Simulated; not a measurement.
The calculation's input:

```
crystal:
  lattice:
    - [-2.6417554601, 2.6417554601, 2.6417554601]
    - [2.6417554601, -2.6417554601, 2.6417554601]
    - [2.6417554601, 2.6417554601, -2.6417554601]
  atoms:
    - { symbol: Al, position: [0.0, 0.5, 0.5] }
    - { symbol: Al, position: [0.5, 0.0, 0.5] }
    - { symbol: Al, position: [0.5, 0.5, 0.0] }
    - { symbol: Ga, position: [0.0, 0.0, 0.0] }
    - { symbol: "N", position: [0.411424309, 0.0, 0.0] }
    - { symbol: "N", position: [0.0, 0.411424309, 0.0] }
    - { symbol: "N", position: [0.0, 0.0, 0.411424309] }
    - { symbol: "N", position: [0.588575691, 0.588575691, 0.588575691] }
kpoints:
  mp_grid: { grid: [6, 6, 6] }
hamiltonian:
  xc: r2scan
  dispersion: rvv10
scf:
  occupations: { method: fermi_dirac, width: 0.03 }
relax:
  f_tol: 0.01
  cell: {}
  max_steps: 120
output:
  write_density: true
  write_potential: true
  elf: true
  volumetric_format: npy
```

Run with:

```sh
dft run input.yaml --threads 4 --pin off --max-ram 4608MiB --backend cpu --events-out ev --progress --plain --runs-dir out
```

Below, planes, directions and counts refer to the conventional cell (a = 5.27 Å, b = 5.27 Å, c = 5.27 Å, α = 90.00°, β = 90.00°, γ = 90.00°).

The fields are those of the run's last geometry, not of the input's.

Space group I-43m; a cell that goes back to a database of computed crystals (as listed there, or changed since), not necessarily the ambient phase; started from the Na3PSe4-217 prototype, which need not be the ambient phase.

These are results of an electronic-structure code, DFT, r2SCAN+rVV10, plane waves, PAW, not measurements.

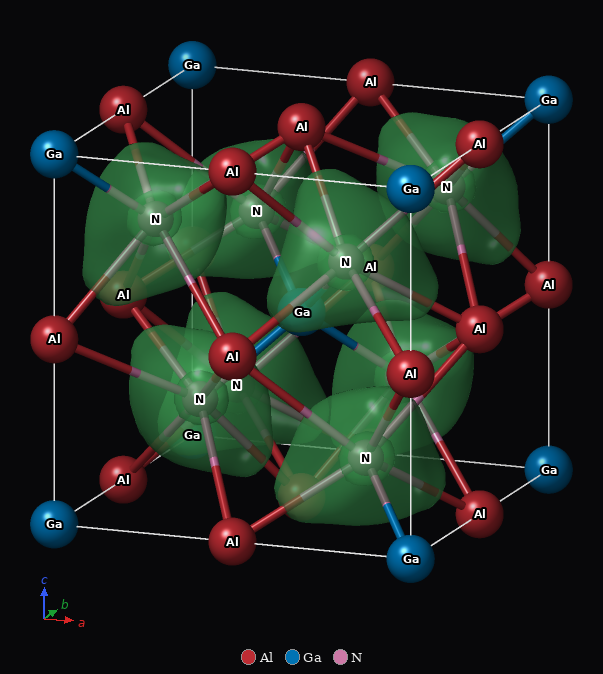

Al₃GaN₄. Isosurface of the electron localisation function at 0.6 (green), seen at an oblique angle. Core shells and regions of very low density are left out. Sticks mark near contacts.

In a PAW calculation such maps are meaningful between the atoms, not at the nuclei.

**What do the ELF domains correspond to?**

The ELF exceeds this value in eight regions on N in which the atom's valence shell and bonds are merged, counted in one cell of 16 atoms. Regions shared between cells count once. Along the contacts the grid gives the following. Ga–N (1.87 Å): the ELF peaks at about 0.85 in the valence shell of N, 0.6 Å from its nucleus, and is about 0.50 at the midpoint. Al–N (2.18 Å): the ELF peaks at about 0.85 in the valence shell of N, 0.7 Å from its nucleus, and is about 0.80 at the midpoint.

Timing: the r2SCAN+rVV10 relaxation behind this (8 atoms in its input) took 14 s on 4 threads of Arm Neoverse V1, with a peak memory of 0.64 GiB. The host was shared with other jobs. The program was a development build.
